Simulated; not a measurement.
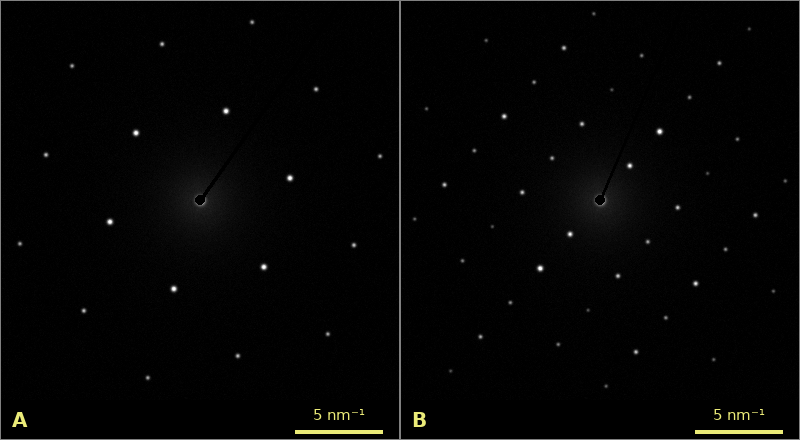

Kinematic electron diffraction patterns (120 kV, B = 0.5 Å², same scale, each along a low-index zone) of two structures of composition FeP2, each relaxed at zero pressure with the program, DFT PBE, scalar-relativistic, plane waves, PAW. The runs are not spin-polarised.

The structures (standard cells):
1. R-3m (No. 166), a = 3.755 Å, c = 9.465 Å (hexagonal axes), 9 atoms; generated start, possibly hypothetical
2. P4/mmm (No. 123), a = 3.830 Å, c = 2.737 Å, 3 atoms; generated start, possibly hypothetical

Which pattern belongs to which structure, and along which zone?

Answer. A is structure 1 along [001]: hexagonal net of 1 1 0 at d = 1.88 Å and -1 2 0 at d = 1.88 Å, 60.0° apart. B is structure 2 along [100] or an equivalent direction: rectangular net of 0 1 0 at d = 3.83 Å and 0 0 1 at d = 2.74 Å, 90.0° apart (some points of this net are extinct or too weak to see).

Rank the structures by their computed energy.

Answer. Structure 1 (R-3m, 12.84 Å³ an atom) is the lowest of these; structure 2 (P4/mmm, 13.38 Å³ an atom) lies about 460 meV an atom higher. These are static energies at 0 K; other structures, not shown, may lie lower still.

Of two timed runs behind this (PBE cell relaxation; inputs of 3 atoms), the shorter took 29 s of wall time and the longer 62 s, on one thread of Intel Xeon 6975P-C (Granite Rapids). Launch command: `dft run input.yaml --threads 1 --pin off --max-ram 2560MiB --backend cpu --events-out ev --progress --plain --runs-dir out`. The hosts were shared, so the times are rough. The program was a development build.
